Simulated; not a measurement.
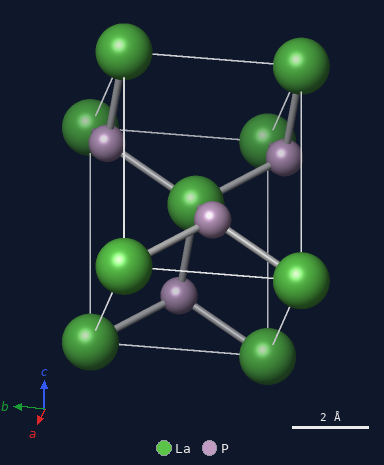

A ball-and-stick rendering, viewed from a general direction. The wireframe shows the conventional unit cell.

LaP, space group I-4m2 (No. 119), a = 4.80 Å, b = 4.80 Å, c = 6.31 Å, α = 90.00°, β = 90.00°, γ = 90.00°.

Method: DFT, HSE06, plane waves, PAW; E_cut = 420 eV, k-points about 0.41 Å⁻¹ apart, no spin polarisation.

### Metal or not?

A semiconductor at this level, with a gap of 1.95 eV, direct.

### How far is the cell from zero pressure?

The computed pressure is -0.3 GPa (stretched: it would shrink).

Origin of the cell: a structure type filled with these elements by a generator (whether the compound takes this form wasn't checked). The cell was then strained or its atoms displaced on purpose. A calculation with the program used it as input.

The HSE06 single point behind this (2 atoms in its input) took 23 s on 4 threads (processor not recorded). The program was a development build.
